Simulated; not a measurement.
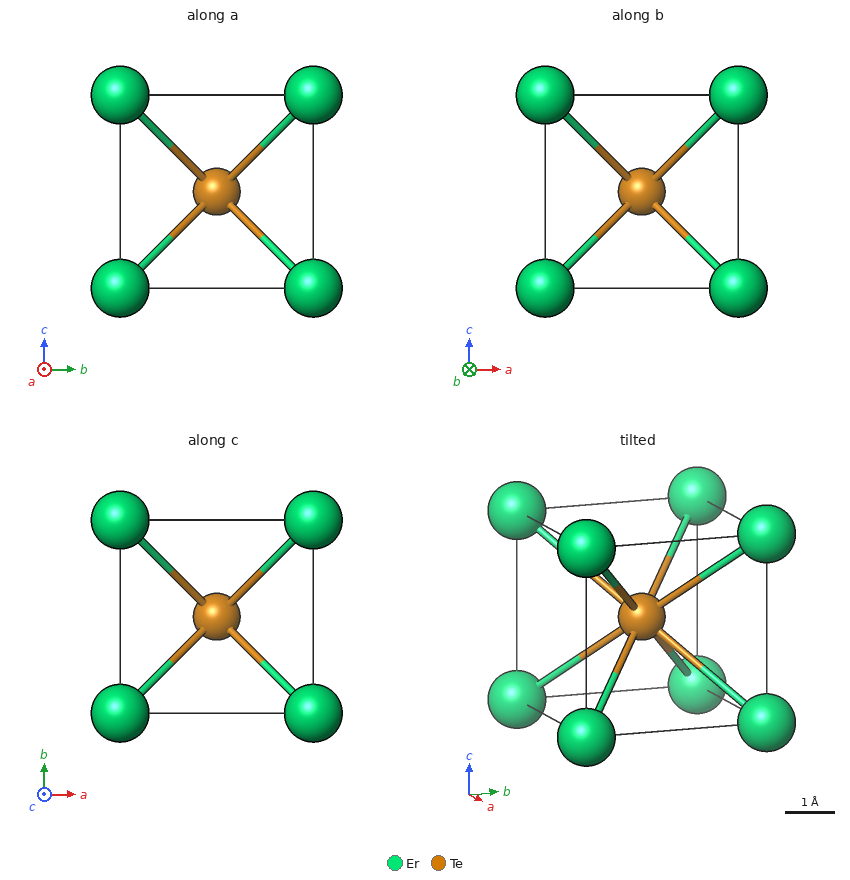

View along the a axis, along the b axis, along the c axis and slightly off an axis, drawn as a ball-and-stick model. Lines trace the edges of the conventional unit cell.

Lattice parameters: a = 3.948 Å, b = 3.948 Å, c = 3.948 Å, α = 90.00°, β = 90.00°, γ = 90.00°.

### Transcribe the picture into a table of Wyckoff sites.

Space group Pm-3m (No. 221).
| atom | site | x | y | z |
| --- | --- | --- | --- | --- |
| Er | 1a | 0.0000 | 0.0000 | 0.0000 |
| Te | 1b | 0.5000 | 0.5000 | 0.5000 |

The cell started as a structure type filled with these elements by a generator (whether the compound takes this form wasn't checked). Earlier steps of the study, as a rule a relaxation of our own, may have changed the cell and positions, so they can lie some per cent off the listed ones. A calculation with the program used it as input.

Timing: the PBE+U single point behind this (2 atoms in its input) took 8.9 s of wall time on 2 threads of Arm Neoverse V1, with a peak memory of 0.41 GiB. The host was shared, and the program was a development build.
